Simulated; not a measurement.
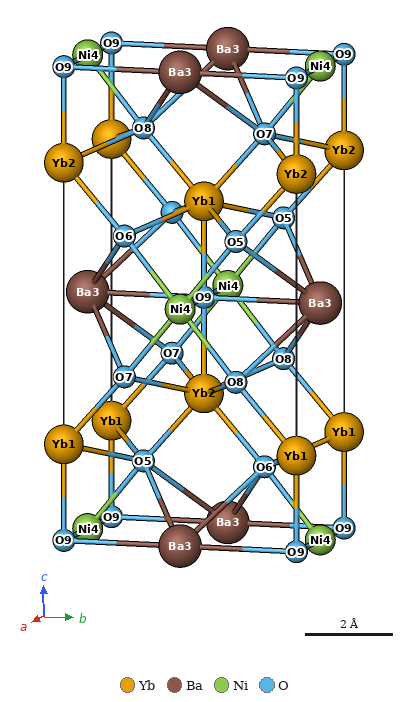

**Figure 1.** The input geometry of run A (ball-and-stick view of the cell 2 times as large as that of the calculation, set on its symmetry axes, seen slightly off an axis; atoms are numbered from 1 in the order of the input).

# What a change does: single-point calculation on BaYb₂NiO₅

System: BaYb₂NiO₅ (9 atoms in the cell).
Method of run A: DFT with PBE, PAW plane waves, no spin polarisation.

The structure is a generated one, with these elements put on the sites of a known structure type; it need not be a known phase. Text and figures count atoms from 1; the logs count them from 0 in places.

Input, run A:
```yaml
crystal:
  lattice:
    - [0.0, 5.64098, 0.0]
    - [3.688905, 0.0, 0.0]
    - [1.844452, 2.82049, -5.550539]
  atoms:
    - { symbol: Yb, position: [0.2027, 0.2027, 0.5946] }
    - { symbol: Yb, position: [0.7973, 0.7973, 0.4054] }
    - { symbol: Ba, position: [0.5, 0.0, 0.0] }
    - { symbol: Ni, position: [0.0, 0.5, 0.0] }
    - { symbol: O, position: [0.3883, 0.6486, 0.7028] }
    - { symbol: O, position: [0.9089, 0.6486, 0.7028] }
    - { symbol: O, position: [0.6117, 0.3514, 0.2972] }
    - { symbol: O, position: [0.0911, 0.3514, 0.2972] }
    - { symbol: O, position: [0.0, 0.0, 0.0] }
  symmetry: { tolerance: 0.0003 }
kpoints:
  mp_grid: { grid: [5, 5, 5], shift: [0, 0, 0] }
magnetization:
  spin_polarized: false
scf:
  occupations: { method: fermi_dirac }
hamiltonian:
  pseudopotentials: { kind: paw }
  xc: pbe
basis:
  ecutwfc: 420
output:
  forces: true
  stress: true
  eigenvalues: true
```

Command:
```bash
dft run input.yaml --threads 1 --pin off --max-ram 2560MiB --backend cpu --events-out ev --progress --plain --runs-dir out
```

Hardware: 1 thread of Intel Xeon (Sapphire Rapids), 64 GiB of memory available, shared host.

Output, shortened to warnings, some set-up lines, iterations and results (run A):
```
Basis set: ecut = 420 eV, 2265 PW (Γ), exchange–correlation on 80×50×90 points (8 copies of the dense FFT grid, shifted against one another)
Symmetry: 8 space group operations
k-points: 27 of 125
Initial density: superposition of atomic densities (neutral atoms: chi_scale 0, normalization atom), corrected by the library's trained network
[...]
SCF iter   1: F=—  HF=-42225.393775 eV  |F-HF|=—  |Δ(HF+E_count)|=         —  Δρ=1.22e-2  dr2=1.62e-1  ethr=1.77e-3  ⟨swp⟩=8.6  Hψ=8322  notcnv=0  defer=45
SCF iter   2: F=—  HF=-42225.397188 eV  |F-HF|=—  |Δ(HF+E_count)|=   3.41e-3  Δρ=2.00e-2  dr2=4.44e-1  ethr=1.53e-4  ⟨swp⟩=2.4  Hψ=3037  notcnv=0  defer=66
SCF iter   3: F=—  HF=-42225.392051 eV  |F-HF|=—  |Δ(HF+E_count)|=   5.14e-3  Δρ=1.51e-2  dr2=2.49e-1  ethr=1.53e-4  ⟨swp⟩=1.9  Hψ=2184  notcnv=0  defer=66
SCF iter   4: F=—  HF=-42225.391424 eV  |F-HF|=—  |Δ(HF+E_count)|=   6.27e-4  Δρ=1.42e-2  dr2=2.26e-1  ethr=1.53e-4  ⟨swp⟩=1.0  Hψ=1642  notcnv=0  defer=66
SCF iter   5: F=—  HF=-42225.387292 eV  |F-HF|=—  |Δ(HF+E_count)|=   4.13e-3  Δρ=6.41e-3  dr2=4.66e-2  ethr=1.53e-4  ⟨swp⟩=1.0  Hψ=1644  notcnv=0  defer=66
[... 6 lines ...]
SCF iter  12: F=—  HF=-42225.386307 eV  |F-HF|=—  |Δ(HF+E_count)|=   2.43e-7  Δρ=7.29e-5  dr2=6.20e-6  ethr=1.13e-8  ⟨swp⟩=1.7  Hψ=1678  notcnv=0  defer=63
SCF iter  13: F=—  HF=-42225.386307 eV  |F-HF|=—  |Δ(HF+E_count)|=   3.37e-7  Δρ=1.79e-5  dr2=1.77e-7  ethr=5.85e-9  ⟨swp⟩=1.9  Hψ=1848  notcnv=0  defer=63
SCF iter  14: F=—  HF=-42225.386307 eV  |F-HF|=—  |Δ(HF+E_count)|=   6.45e-8  Δρ=2.18e-5  dr2=4.89e-7  ethr=9.43e-11  ⟨swp⟩=12.4  Hψ=10278  notcnv=0
SCF iter  15: F=-42225.386307 eV  HF=-42225.386307 eV  |F-HF|=5.83e-8  |Δ(HF+E_count)|=   1.02e-8  Δρ=9.27e-6  dr2=7.04e-8  ethr=9.43e-11  ⟨swp⟩=3.1  Hψ=7351  notcnv=0
SCF 1 converged in 15 iterations: F = -42225.386307 eV  dr2 = 7.04e-8
SCF converged after 15 iterations
Free energy (F): -42225.386307 eV
Harris-Foulkes:  -42225.386307 eV  (|F-HF|=5.83e-8)
Internal energy: -42224.903052 eV  (E = F + TS)
E sigma→0 (E₀):  -42225.144679 eV
Entropy (-TS):   -0.483255 eV (-53.695 meV/atom)
Fermi energy:    13.944841 eV
--- Per-component energies (eV) ---
  E_band       = -31.668340
  E_kinetic    = 2067.077949
  E_local      = -18521.909744  (includes V_loc(G=0)·N_el)
  E_nonlocal   = 1975.218583
  E_hartree    = 8020.768759
  E_xc         = -966.463320
  E_vxc        = -1146.489515  (∫ρ·V_xc dr)
  E_paw        = -22317.748275  (= ΣΔE_a)
  E_vpaw       = -447.117607  (= ΣTr[D̂ρ^β])
  E_aug_tail   = 0.012540  (compensation charges beyond the density's cutoff)
  E_ewald      = -12481.859544
  E_smearing   = -0.483255  (= −TS)
  E_closure    = 0.000000  (closes the sum)
  Σ components = -42225.386307   (vs F -42225.386307, Δ=0.00e0)
--- Forces (eV/Å), atoms counted from 1 ---
  atom   1  Yb     0.00000002    -0.00000000     0.42643597
  atom   2  Yb    -0.00000002     0.00000000    -0.42643597
  atom   3  Ba    -0.00000000    -0.00000000     0.00000000
  atom   4  Ni     0.00000000     0.00000000    -0.00000000
  atom   5  O     -0.00000003    -0.19482440    -0.75231358
  atom   6  O     -0.00000003     0.19482440    -0.75231358
  atom   7  O      0.00000003     0.19482440     0.75231358
  atom   8  O      0.00000003    -0.19482440     0.75231358
  atom   9  O      0.00000000     0.00000000    -0.00000000
  max |Σ_I F_I| component: 5.55e-17 eV/Å
--- Stress (GPa, compression-positive) ---
        6.889395      -0.000000       0.000000
       -0.000000       7.177792      -0.000000
        0.000000      -0.000000       7.484980
  P = ⅓ Tr σ = 7.1841 GPa (71.841 kbar)
```

The input of run B differs as follows (lines with − go, lines with + come):
```diff
+  algorithm: density_mixing
+  mixing: { preconditioner: resta }
+  hubbard: { sites: [{ species: Yb, l: f, u_eff: 8.0 }], double_counting: amf }
+  write_density: true
+  write_potential: true
+  elf: true
+  volumetric_format: npy
```

What does this change do to the results?

The total energies belong to different models, so their difference says nothing on which is more stable or more accurate. The pressure goes from 7.18 to 6.95 GPa. The largest force goes from 0.777 to 0.199 eV/Å. The SCF takes 30 iterations against 15. On the same kind of shared host run B took about 3.8 times as long. The two runs start from different initial densities, which also moves the count.

Output, shortened to warnings, some set-up lines, iterations and results (run B):
```
Basis set: ecut = 420 eV, 2265 PW (Γ), exchange–correlation on 80×50×90 points (8 copies of the dense FFT grid, shifted against one another)
Symmetry: 8 space group operations
k-points: 27 of 125
Initial density: superposition of atomic densities (chi_scale 0.1, normalization cell, long waves of neutral atoms under a Hubbard term (reshape's long-wave potential 0.08 eV rms, cloud 2.81 Å wide))
[...]
SCF iter   1: F=—  HF=-42277.759776 eV  |F-HF|=—  |Δ(HF+E_count)|=         —  Δρ=1.11e0  dr2=1.80e3  ethr=3.10e-3  ⟨swp⟩=13.8  Hψ=24473  notcnv=0  defer=17
SCF iter   2: F=—  HF=-44389.517974 eV  |F-HF|=—  |Δ(HF+E_count)|=    2.11e3  Δρ=1.80e0  dr2=7.07e3  ethr=3.10e-3  ⟨swp⟩=18.9  Hψ=33032  notcnv=0  defer=87  recentre
SCF iter   3: F=—  HF=-42408.177931 eV  |F-HF|=—  |Δ(HF+E_count)|=    1.98e3  Δρ=5.60e-1  dr2=3.76e2  ethr=3.10e-3  ⟨swp⟩=12.7  Hψ=19092  notcnv=0  defer=273
SCF iter   4: F=—  HF=-42346.583824 eV  |F-HF|=—  |Δ(HF+E_count)|=    6.16e1  Δρ=4.50e-1  dr2=2.20e2  ethr=3.10e-3  ⟨swp⟩=8.7  Hψ=6673  notcnv=0  defer=281
SCF iter   5: F=—  HF=-42294.906089 eV  |F-HF|=—  |Δ(HF+E_count)|=    5.17e1  Δρ=3.52e-1  dr2=1.40e2  ethr=3.10e-3  ⟨swp⟩=7.9  Hψ=6472  notcnv=0  defer=275
[... 21 lines ...]
SCF iter  27: F=—  HF=-42226.650616 eV  |F-HF|=—  |Δ(HF+E_count)|=   5.60e-6  Δρ=2.54e-4  dr2=7.13e-5  ethr=2.45e-9  ⟨swp⟩=2.8  Hψ=3495  notcnv=0  defer=322
SCF iter  28: F=—  HF=-42226.650614 eV  |F-HF|=—  |Δ(HF+E_count)|=   1.57e-6  Δρ=2.74e-5  dr2=8.45e-7  ethr=2.45e-9  ⟨swp⟩=2.0  Hψ=2882  notcnv=0  defer=322
SCF iter  29: F=—  HF=-42226.650615 eV  |F-HF|=—  |Δ(HF+E_count)|=   1.63e-7  Δρ=9.92e-5  dr2=1.05e-5  ethr=7.97e-10  ⟨swp⟩=2.0  Hψ=3023  notcnv=0  defer=322  recentre
SCF iter  30: F=-42226.650614 eV  HF=-42226.650614 eV  |F-HF|=6.26e-8  |Δ(HF+E_count)|=   1.76e-7  Δρ=7.43e-6  dr2=6.46e-8  ethr=9.43e-11  ⟨swp⟩=26.4  Hψ=28817  notcnv=0
SCF 1 converged in 30 iterations: F = -42226.650614 eV  dr2 = 6.46e-8
SCF converged after 30 iterations
Free energy (F): -42226.650614 eV
Harris-Foulkes:  -42226.650614 eV  (|F-HF|=6.26e-8)
Internal energy: -42226.282359 eV  (E = F + TS)
E sigma→0 (E₀):  -42226.466487 eV
Entropy (-TS):   -0.368255 eV (-40.917 meV/atom)
Fermi energy:    14.595049 eV
--- Per-component energies (eV) ---
  E_band       = -72.933023
  E_kinetic    = 2076.974354
  E_local      = -18468.794383  (includes V_loc(G=0)·N_el)
  E_nonlocal   = 1947.217266
  E_hartree    = 7975.655947
  E_xc         = -970.920049
  E_vxc        = -1152.276597  (∫ρ·V_xc dr)
  E_hubbard    = -2.458663  (on-site DFT+U / exact-exchange correction)
  E_vhub       = -4.917392  (the Hubbard potential's part of the band-sum identity)
  E_paw        = -22302.109852  (= ΣΔE_a)
  E_vpaw       = -422.451456  (= ΣTr[D̂ρ^β])
  E_aug_tail   = 0.012565  (compensation charges beyond the density's cutoff)
  E_ewald      = -12481.859544
  E_smearing   = -0.368255  (= −TS)
  E_closure    = 0.000000  (closes the sum)
  Σ components = -42226.650614   (vs F -42226.650614, Δ=0.00e0)
DFT+U double counting: amf (around mean field; hamiltonian.hubbard.double_counting)
--- Forces (eV/Å), atoms counted from 1 ---
  atom   1  Yb     0.00000001    -0.00000000     0.19859924
  atom   2  Yb    -0.00000001     0.00000000    -0.19859924
  atom   3  Ba    -0.00000000     0.00000000     0.00000000
  atom   4  Ni     0.00000000    -0.00000000    -0.00000000
  atom   5  O     -0.00000000     0.04459343    -0.06063775
  atom   6  O     -0.00000000    -0.04459343    -0.06063775
  atom   7  O      0.00000000    -0.04459343     0.06063775
  atom   8  O      0.00000000     0.04459343     0.06063775
  atom   9  O     -0.00000000     0.00000000     0.00000000
  max |Σ_I F_I| component: 2.08e-17 eV/Å
--- Stress (GPa, compression-positive) ---
        5.620693      -0.000000       0.000000
       -0.000000       7.011438      -0.000000
        0.000000      -0.000000       8.224399
  P = ⅓ Tr σ = 6.9522 GPa (69.522 kbar)
Occupation matrices written to [file]
```

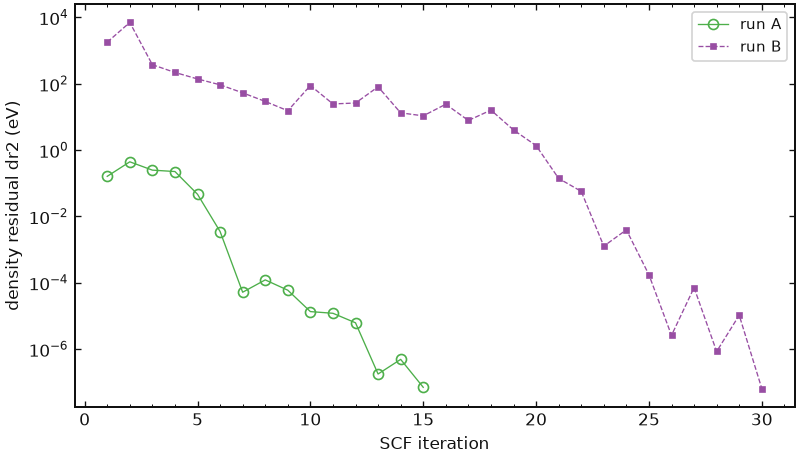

**Figure 2.** Convergence of the two runs: density residual dr2 against the SCF iteration. Run A takes 15 iterations in all, and run B takes 30.

The two runs side by side:

| quantity | run A | run B |
| --- | --- | --- |
| outcome | converged | converged |
| free energy per atom (eV) | −4691.7096 | −4691.8501 |
| energy per atom, smearing taken to zero (eV) | −4691.6827 | −4691.8296 |
| pressure (GPa) | 7.18 | 6.95 |
| largest force (eV/Å) | 0.777 | 0.199 |
| SCF iterations | 15 | 30 |
| irreducible k-points | 27 | 27 |
| plane waves at Γ | 2265 | 2265 |
| wall time (shared host) | 15 s | 57 s |

For both runs: The run has no spin polarisation, so a magnetic state may lie lower. For run A: The cell is under a pressure of 7.2 GPa at this level, so it is not at its equilibrium volume. For run B: DFT+U on an f shell has many self-consistent states, and spin–orbit coupling is left out here. The cell is under a pressure of 7.0 GPa at this level, so it is not at its equilibrium volume.
